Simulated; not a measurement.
**AgInS2: the cell at several levels of theory**

Cell and atoms of AgInS2, ordered on the zincblende lattice (I-42d) with 8 atoms a cell are relaxed in turn with PBE and r2SCAN. This is a trial cell built on a prototype, not taken from a measured structure, and it needn't be the compound's ground state.

The runs shown are made with an electronic-structure code. PAW datasets, plane waves, zero pressure. The calculation is spin-unpolarised, and the structure need not be a phase that has been made.

## (1) Starting point

This is the cell as the run starts from it, not yet at rest; its lengths are not the crystal's.

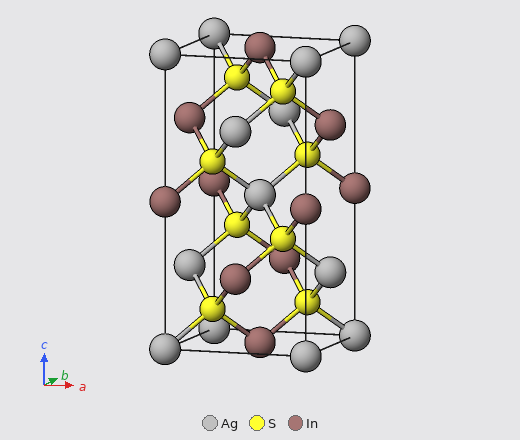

The structure, slightly off an axis: silver light grey, sulfur yellow, indium brown. The conventional cell is drawn.

Structure file:

```cif
data_structure
_symmetry_space_group_name_H-M 'P 1'
_symmetry_Int_Tables_number 1
_cell_length_a 6.8441
_cell_length_b 6.8441
_cell_length_c 6.8441
_cell_angle_alpha 131.810
_cell_angle_beta 131.810
_cell_angle_gamma 70.529
_cell_volume 174.51
loop_
_atom_site_label
_atom_site_type_symbol
_atom_site_fract_x
_atom_site_fract_y
_atom_site_fract_z
_atom_site_occupancy
Ag1 Ag 0.00000 0.00000 0.00000 1
S1 S 0.37500 0.37500 0.50000 1
Ag2 Ag 0.75000 0.25000 0.50000 1
S2 S 0.12500 0.62500 0.00000 1
In1 In 0.50000 0.50000 0.00000 1
S3 S 0.87500 0.87500 0.50000 1
In2 In 0.25000 0.75000 0.50000 1
S4 S 0.62500 0.12500 0.00000 1
```

## (2) Relaxation with PBE

Input file input.yaml:

```yaml
crystal:
  lattice:
    - [-2.7940866277, 2.7940866277, 5.5881732555]
    - [2.7940866277, -2.7940866277, 5.5881732555]
    - [2.7940866277, 2.7940866277, -5.5881732555]
  atoms:
    - { symbol: Ag, position: [0.0, 0.0, 0.0] }
    - { symbol: S, position: [0.375, 0.375, 0.5] }
    - { symbol: Ag, position: [0.75, 0.25, 0.5] }
    - { symbol: S, position: [0.125, 0.625, 0.0] }
    - { symbol: In, position: [0.5, 0.5, 0.0] }
    - { symbol: S, position: [0.875, 0.875, 0.5] }
    - { symbol: In, position: [0.25, 0.75, 0.5] }
    - { symbol: S, position: [0.625, 0.125, 0.0] }
kpoints:
  mp_grid: { grid: [6, 6, 6] }
hamiltonian:
  xc: pbe
scf:
  occupations: { method: fermi_dirac, width: 0.02 }
relax:
  f_tol: 0.005
  cell: {}
output:
  write_density: true
  write_potential: true
  elf: true
  volumetric_format: npy
```

Launch:

```
dft run input.yaml --threads 1 --pin off --max-ram 29491MiB --backend cpu --events-out ev --progress --plain --runs-dir out
```

The program printed:

```text
Engine: dft, x86_64-unknown-linux-gnu
Pseudopotentials: kind: paw
Pseudopotential: Ag, paw, valence charge 19, recommended cutoff 420 eV (normal), Ag.paw
Pseudopotential: S, paw, valence charge 6, recommended cutoff 420 eV (normal), S.paw
Pseudopotential: In, paw, valence charge 13, recommended cutoff 420 eV (normal), In.paw
Functional definition: PBE
  parameter kappa = 0.804
  parameter beta = 0.06672455060314922
  exchange = pbe_x(kappa = kappa, mu = beta*pi^2/3)
  correlation = pbe_c(beta = beta)
Crystal: 8 atoms, lattice volume = 174.506 Å³
Basis set: ecut = 420 eV, 3411 PW (Γ), exchange–correlation on 96×96×96 points (8 copies of the dense FFT grid, shifted against one another)
Bands: 53, of which v1, the nominal top of the filled ones, is band 44 counted from 1 (43 counted from 0)
Symmetry: 8 space group operations
Space group: I-42d (ITA 122), of the structure as read, at distance tolerance 5.6e-5 Å
k-points: 30 of 216 (time reversal used)
Non-local potential: Ag, projectors of the file, l = 0: 3, l = 1: 2, l = 2: 2, l = 3: 1
Non-local potential: S, projectors of the file, l = 0: 2, l = 1: 2, l = 2: 2
Non-local potential: In, projectors of the file, l = 0: 2, l = 1: 2, l = 2: 2, l = 3: 2
PAW form: soft (Blöchl's): semilocal exchange-correlation on the pseudo side does not see the compensation charge
PAW one-centre angular grid: Ag, 590 points (default); XC on 64 Gauss nodes
PAW one-centre angular grid: S, 110 points (default); XC on 64 Gauss nodes
PAW one-centre angular grid: In, 590 points (default); XC on 64 Gauss nodes
Initial density: superposition of atomic densities (neutral atoms: chi_scale 0, normalization atom), corrected by the library's trained network
Initial wavefunctions: pseudopotential atomic-orbital guess
Functional: x = pbe(κ = 0.804, μ = 0.2195149727645171), c = pbe(β = 0.06672455060314922)
SCF iter   1: F=—  HF=-29987.737920 eV  |F-HF|=—  |Δ(HF+E_count)|=         —  Δρ=6.28e-4  dr2=4.59e-4  ethr=1.77e-3  ⟨swp⟩=7.0  Hψ=6159  notcnv=0  defer=1
preconditioner: auto → Resta (q_TF=auto, 2.434 Å⁻¹)  ε∞=5.0  [insulator: Δε(μ)=0.509 eV  Ē_g=11.989 eV  σ=0.020 eV  W_gap=1.00  n_scr=36 (ndim 8)  ℏωp=23.9 eV  f_vac=0.038  D(μ)=0.00/eV (n_scr^D=0)  ε∞_Penn≈5.0]
SCF iter   2: F=—  HF=-29987.739206 eV  |F-HF|=—  |Δ(HF+E_count)|=   1.29e-3  Δρ=3.17e-4  dr2=1.27e-4  ethr=5.22e-7  ⟨swp⟩=3.0  Hψ=3696  notcnv=0  defer=77
SCF iter   3: F=—  HF=-29987.739487 eV  |F-HF|=—  |Δ(HF+E_count)|=   2.81e-4  Δρ=1.23e-4  dr2=2.31e-5  ethr=1.45e-7  ⟨swp⟩=2.0  Hψ=2270  notcnv=0  defer=77
SCF iter   4: F=—  HF=-29987.739395 eV  |F-HF|=—  |Δ(HF+E_count)|=   9.15e-5  Δρ=4.03e-5  dr2=3.29e-6  ethr=2.63e-8  ⟨swp⟩=2.0  Hψ=2131  notcnv=0  defer=77
SCF iter   5: F=—  HF=-29987.739397 eV  |F-HF|=—  |Δ(HF+E_count)|=   1.88e-6  Δρ=1.95e-5  dr2=7.81e-7  ethr=3.74e-9  ⟨swp⟩=2.0  Hψ=2146  notcnv=0  defer=77
SCF iter   6: F=-29987.739398 eV  HF=-29987.739398 eV  |F-HF|=8.47e-8  |Δ(HF+E_count)|=   7.49e-7  Δρ=5.51e-6  dr2=6.24e-8  ethr=1.14e-10  ⟨swp⟩=6.0  Hψ=10247  notcnv=0
SCF 1 converged in 6 iterations: F = -29987.739398 eV  dr2 = 6.24e-8
relax step   1: F+E_penalty+E_count = -29987.73939803 eV  Δ(F+E_penalty+E_count) = +0.000e0 eV  max|allowed force component| = 1.080e-1 eV/Å  Δτ_max = 0.0000 Å  P = +10.979 GPa  Ω = 174.506 Å³  (6 SCF iters, dr2 threshold 1.00e-7 eV, accepted)
[... from here on, the SCF cycles and remarks between the steps are left out ...]
relax step   2: F+E_penalty+E_count = -29988.51541361 eV  Δ(F+E_penalty+E_count) = -7.760e-1 eV  max|allowed force component| = 2.796e-1 eV/Å  Δτ_max = 0.0081 Å  P = +1.224 GPa  Ω = 196.739 Å³  energy of the carried Pulay correction = -5.687e-3 eV  (7 SCF iters, dr2 threshold 8.00e-7 eV, accepted)
relax step   3: F+E_penalty+E_count = -29988.55511872 eV  Δ(F+E_penalty+E_count) = -3.971e-2 eV  max|allowed force component| = 9.792e-2 eV/Å  Δτ_max = 0.0275 Å  P = +0.305 GPa  Ω = 200.480 Å³  energy of the carried Pulay correction = -6.578e-3 eV  (5 SCF iters, dr2 threshold 8.00e-7 eV, accepted)
relax step   4: F+E_penalty+E_count = -29988.56099996 eV  Δ(F+E_penalty+E_count) = -5.881e-3 eV  max|allowed force component| = 8.217e-3 eV/Å  Δτ_max = 0.0146 Å  P = -0.011 GPa  Ω = 202.042 Å³  energy of the carried Pulay correction = -6.945e-3 eV  (5 SCF iters, dr2 threshold 5.99e-7 eV, accepted)
relax step   5: F+E_penalty+E_count = -29988.56129402 eV  Δ(F+E_penalty+E_count) = -2.941e-4 eV  max|allowed force component| = 1.146e-3 eV/Å  Δτ_max = 0.0018 Å  P = -0.023 GPa  Ω = 202.128 Å³  energy of the carried Pulay correction = -6.965e-3 eV  (5 SCF iters, dr2 threshold 2.00e-8 eV, accepted)
relax step   6: F+E_penalty+E_count = -29988.56668089 eV  Δ(F+E_penalty+E_count) = -5.387e-3 eV  max|allowed force component| = 3.725e-4 eV/Å  Δτ_max = 0.0000 Å  P = -0.034 GPa  Ω = 202.128 Å³  stress off target by 6.32e-2 GPa  SCF on the basis re-selected at this cell (its energy is not comparable with the rows above)  (7 SCF iters)
relax step   7: F+E_penalty+E_count = -29988.56676918 eV  Δ(F+E_penalty+E_count) = -8.829e-5 eV  max|allowed force component| = 3.990e-4 eV/Å  Δτ_max = 0.0001 Å  P = +0.003 GPa  Ω = 201.982 Å³  energy of the carried Pulay correction = +3.084e-5 eV  (5 SCF iters, dr2 threshold 9.98e-9 eV, accepted)
relax step   8: F+E_penalty+E_count = -29988.56674005 eV  Δ(F+E_penalty+E_count) = +2.913e-5 eV  max|allowed force component| = 3.986e-4 eV/Å  Δτ_max = 0.0000 Å  P = +0.003 GPa  Ω = 201.982 Å³  stress off target by 4.68e-3 GPa  SCF on the basis re-selected at this cell (its energy is not comparable with the rows above)  (4 SCF iters)
basis re-selected at this cell: Δ(F+E_penalty+E_count) = +2.913e-5 eV, ΔP = +0.000 GPa vs the last step (what re-selecting the basis moved, of the pressure what is left beyond the Pulay correction that the steps carried, after the strain that the cell walked since its last selection, with what the two solves' SCF thresholds leave and, on support functions, any second-order correction that the steps lacked; it is no measure of the basis error at this ecutwfc). This SCF's stress stands 4.68e-3 GPa from its target on what of the cell is left free (relax.cell.stress_tol is 5.00e-2 GPa) and its largest allowed force component is 3.99e-4 eV/Å (relax.f_tol is 5.00e-3 eV/Å): within both
SCF converged after 4 iterations
Free energy (F): -29988.566740 eV
Harris-Foulkes:  -29988.566740 eV  (|F-HF|=4.66e-10)
Internal energy: -29988.566739 eV  (E = F + TS)
E sigma→0 (E₀):  -29988.566740 eV
Entropy (-TS):   -0.000001 eV (-0.000 meV/atom)
Fermi energy:    6.747459 eV
--- Per-component energies (eV) ---
  E_band       = -939.218288
  E_kinetic    = 1965.762862
  E_local      = -10192.640849  (includes V_loc(G=0)·N_el)
  E_nonlocal   = 1014.154478
  E_hartree    = 4372.664647
  E_xc         = -1183.856448
  E_vxc        = -1011.676710  (∫ρ·V_xc dr)
  E_paw        = -18522.227122  (= ΣΔE_a)
  E_vpaw       = -1460.147854  (= ΣTr[D̂ρ^β])
  E_aug_tail   = 0.000686  (compensation charges beyond the density's cutoff)
  E_ewald      = -7442.424991
  E_smearing   = -0.000001  (= −TS)
  E_closure    = 0.000000  (closes the sum)
  Σ components = -29988.566740   (vs F -29988.566740, Δ=0.00e0)
--- Forces (eV/Å), atoms counted from 1 ---
  atom   1  Ag     0.00000000     0.00000000    -0.00000000
  atom   2  S      0.00039862     0.00000000     0.00000000
  atom   3  Ag     0.00000000    -0.00000000    -0.00000000
  atom   4  S     -0.00000000     0.00039862    -0.00000000
  atom   5  In     0.00000000     0.00000000    -0.00000000
  atom   6  S     -0.00039862     0.00000000     0.00000000
  atom   7  In     0.00000000     0.00000000    -0.00000000
  atom   8  S     -0.00000000    -0.00039862     0.00000000
  max |Σ_I F_I| component: 3.63e-17 eV/Å
--- Stress (GPa, compression-positive) ---
        0.004679       0.000000       0.000000
        0.000000       0.004679       0.000000
        0.000000       0.000000      -0.000340
  P = ⅓ Tr σ = 0.0030 GPa (0.030 kbar)
--- Band table (eV; the first three rows and the last of 30) ---
  k-point 0: bands = ["-83.7333", "-83.7332", "-47.2562", "-47.2555", "-47.2374", "-47.2374", "-47.2371", "-47.2371", "-8.0404", "-8.0404", "-8.0382", "-7.7852", "-7.7638", "-7.7638", "-7.6862", "-7.6750", "-7.6656", "-7.6481", "-6.4757", "-5.1620", "-5.1620", "-5.1508", "0.3718", "1.7649", "2.4960", "2.5278", "2.8684", "2.8684", "2.9123", "3.0279", "3.0279", "3.1447", "3.4442", "3.4442", "3.7763", "3.8590", "3.9972", "4.4908", "4.8877", "4.8881", "4.8881", "6.4148", "6.4148", "6.5827", "6.9105", "9.4679", "9.8085", "11.2476", "11.2476", "11.2485", "11.7417", "11.9168", "11.9168"]
[... 3 lines left out ...]
--- Relaxed structure (6 steps of the walk, 6 accepted, 2 SCFs on fresh bases) ---
  F+E_penalty+E_count = -29988.56674005 eV   max|allowed force component| = 3.986e-4 eV/Å   (the final SCF, on the basis selected at the relaxed cell)
  cell:  # Å, volume = 201.9820 Å³
    - [-2.963069506233711, 2.963069506233711, 5.75133906263072]
    - [2.963069506233711, -2.963069506233711, 5.75133906263072]
    - [2.963069506233711, 2.963069506233711, -5.75133906263072]
  atoms:
    - { symbol: Ag, position: [4.365388789145012e-20, -4.365388789145176e-20, -1.6430589838053606e-33] }
    - { symbol: S, position: [0.37499999999999994, 0.3842603662192925, 0.5092603662192925] }
    - { symbol: Ag, position: [0.7499999999999998, 0.24999999999999997, 0.49999999999999994] }
    - { symbol: S, position: [0.1342603662192924, 0.6249999999999999, 0.009260366219292493] }
    - { symbol: In, position: [0.4999999999999999, 0.4999999999999999, -2.250930622502582e-33] }
    - { symbol: S, position: [0.8749999999999998, 0.8657396337807073, 0.49073963378070745] }
    - { symbol: In, position: [0.24999999999999997, 0.7499999999999998, 0.49999999999999994] }
    - { symbol: S, position: [0.6157396337807074, 0.12499999999999992, -0.009260366219292493] }
```

Run time: 2.8 min. Hardware: 1 thread of AMD EPYC 7R13 (Zen 3), shared host; peak memory 0.73 GiB.

Ionic steps:

```
step  energy change (meV/atom)  largest force (eV/Å)  pressure (GPa)  volume (Å³/atom)
   1                       0.0                0.1080           10.98            21.813
   2                     -97.0                0.2796            1.22            24.592
   3                    -102.0                0.0979            0.31            25.060
   4                    -102.7                0.0082           -0.01            25.255
   5                    -102.7                0.0011           -0.02            25.266
   6                    -103.4                0.0004           -0.03            25.266
   7                    -103.4                0.0004            0.00            25.248
   8                    -103.4                0.0004            0.00            25.248
```

Step 6 solves the same cell on a plane-wave basis chosen anew, so the energy can jump there without a move.

The table lists every geometry solved, with passes on a fresh basis, whose energies don't compare exactly with the rows above.

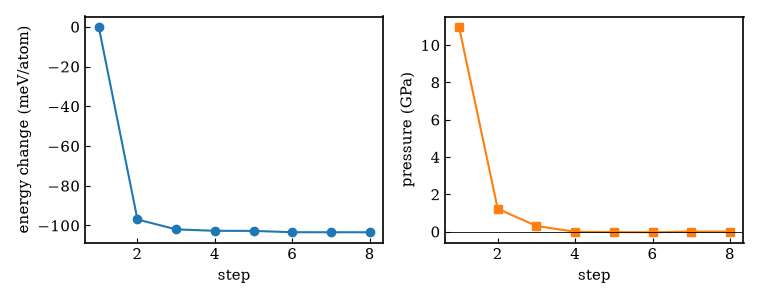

How energy and pressure fell into place.

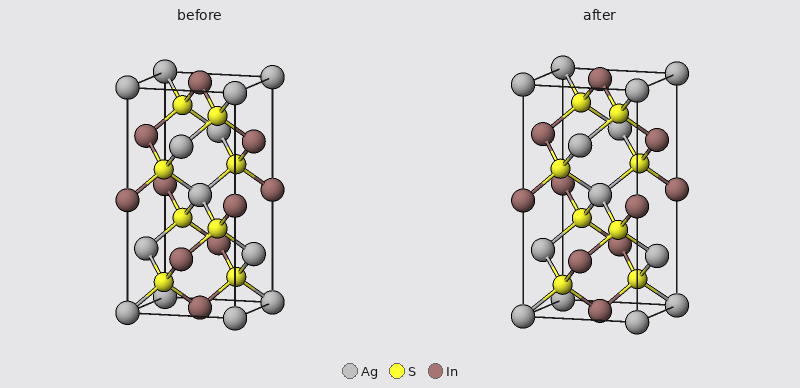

The cell before (left) and after (right), drawn at the same scale.

|  | before | after | change |
| --- | --- | --- | --- |
| a (Å) | 5.588 | 5.926 | +6.05 % |
| c (Å) | 11.176 | 11.503 | +2.92 % |
| volume (Å³/atom) | 21.813 | 25.248 | +15.75 % |
| shortest distance (Å) | 2.420 | 2.510 | +3.71 % |
| space group | I-42d | I-42d | same |

Axes a, b and c in the maps are those of this run's conventional cell (a, b, c = 5.926, 5.926, 11.503 Å).

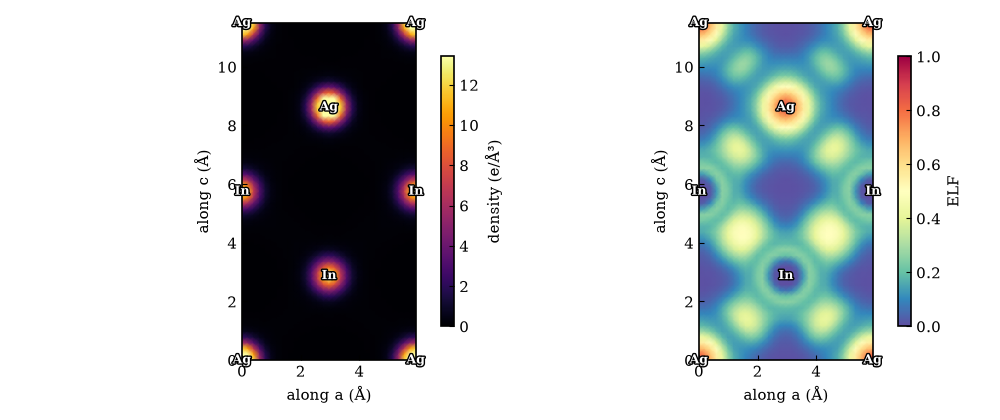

Density (left) and ELF (right) in a lattice plane of the grid's cell (edges 5.93 and 11.50 Å, at 0.000 of the third edge), which holds Ag and In. Only atoms in the plane are labelled; the density scale stops at 13.41 e/Å³. Both are smooth fields of the valence electrons: close to the nuclei they are not physical.

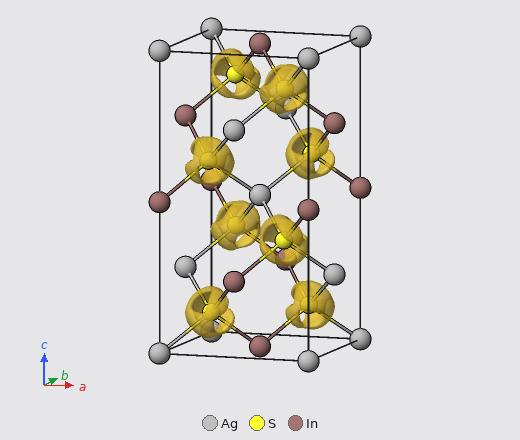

Surface of ELF = 0.84, drawn in one cell.

Outside the cores ELF peaks at 0.90 in the shell around S, 0.8 Å from S.

(Part 1 of 2 ends here.)
